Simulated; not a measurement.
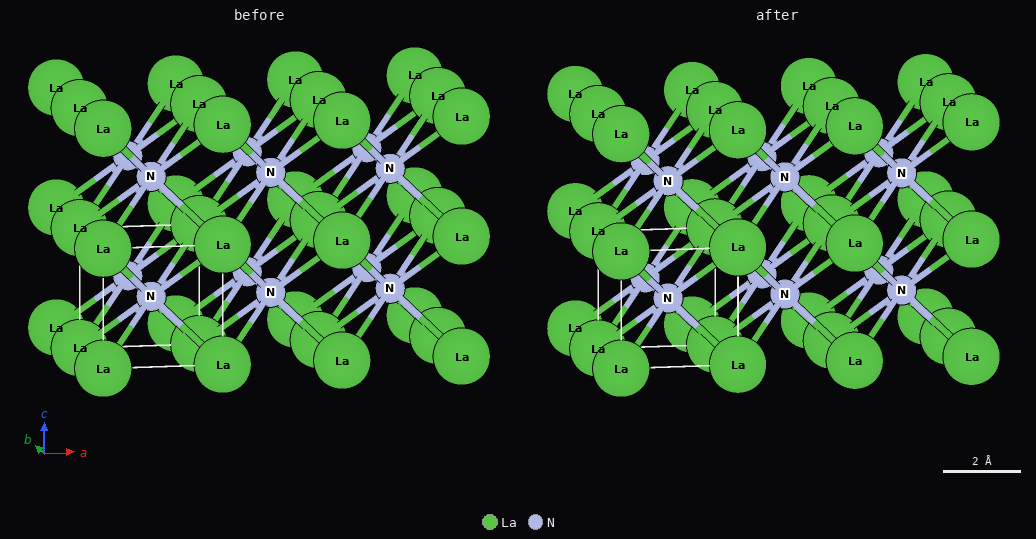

The structure of a crystal of LaN (built on the CsCl type) before (left) and after (right) a relaxation, at one scale.

Style: ball-and-stick. Shown: the cell of the calculation, repeated 3 × 2 × 2 with one cell outlined, slightly off an axis.

Method: DFT, LDA, plane waves, PAW.

Input
```yaml
crystal:
  lattice:
    - [3.1713107258, 0.0, 0.0]
    - [0.0, 3.1713107258, 0.0]
    - [0.0, 0.0, 3.1713107258]
  atoms:
    - { symbol: La, position: [0.0, 0.0, 0.0] }
    - { symbol: "N", position: [0.5, 0.5, 0.5] }
kpoints:
  mp_grid: { grid: [8, 8, 8] }
hamiltonian:
  xc: lda
scf:
  occupations: { method: fermi_dirac, width: 0.02 }
relax:
  f_tol: 0.005
  cell: {}
```

Launched with:
```bash
dft run input.yaml --threads 2 --pin off --max-ram 2211MiB --backend cpu --events-out ev --progress --plain --runs-dir out
```

### What changed between the two?

No atom moves by more than 0.005 Å relative to the cell. The drawn cell changes as follows: a = b = c 3.171 → 3.099 Å (−2.3 %); the volume changes by −6.7 %. Near-neighbour distances that change, for instance: La1–La1 3.171 → 3.099 Å, La1–N2 2.746 → 2.684 Å. The space group stays Pm-3m (No. 221). After 4 accepted moves (7 points after the start) the energy has fallen by 31.2 meV per atom. All forces vanish by symmetry, so only the cell relaxes. Pressure: −8.85 GPa at the start and 0.00 GPa at the end. The line search rejected the trial step at point 1 of the run, counted from 0. The SCF was repeated twice at an unchanged geometry on a basis and grid sized afresh for the cell, which shifted the energy by 1.9 meV per atom at most. Cost: 19 s on 2 threads of Intel(R) Xeon(R) Processor @ 2.50GHz (Skylake/Cascade Lake), on a shared host, peak memory 0.33 GiB.
